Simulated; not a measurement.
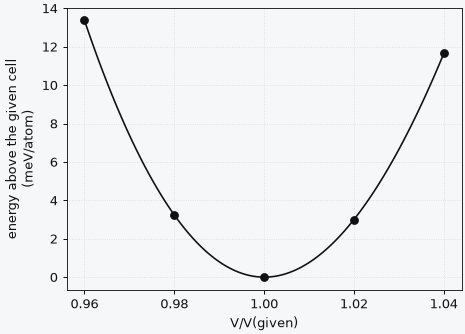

The figure shows the energy above the given cell against V/V(given) for NbP, space group F-43m (No. 216) (cell built by us, not taken from a database).

The given structure:
```
Nb P
1.0
     0.00000    2.76341    2.76341
     2.76341    0.00000    2.76341
     2.76341    2.76341    0.00000
Nb P
1 1
Direct
  0.00000 0.00000 0.00000
  0.25000 0.25000 0.25000
```

Method: plane-wave density functional theory, PAW datasets, Gaussian smearing 0.05 eV: equation of state, the given cell scaled in volume with shape and atoms relaxed at each volume (as far as symmetry leaves them free); third-order Birch-Murnaghan fit. Level: PBEsol, no spin polarisation.

- PAW set: soft_2
- wave cutoff: 420 eV
- k mesh: 10×10×10
- symmetry use: detected

V(given) is 21.10 Å³/atom.

From this curve and the settings, what does the calculation give for the pressure at the same points?

The pressure falls from 5.263 GPa at V/V(given) 0.96 to −4.275 GPa at 1.04, and changes sign near 1.00.

| V/V(given) | pressure (GPa) |
| --- | --- |
| 0.96 | 5.263 |
| 0.98 | 2.512 |
| 1.00 | 0.021 |
| 1.02 | −2.234 |
| 1.04 | −4.275 |

Run times: 5 of the runs behind this (PBEsol single point; inputs of 2 atoms) took 1.4 to 7 s of wall time each (median 1.5 s), on 4 threads (processor not recorded). Launch command: `dft run input.yaml --threads 4 --pin off --max-ram 4096MiB --backend cpu --events-out ev --progress --plain --runs-dir out`. The program was a development build.
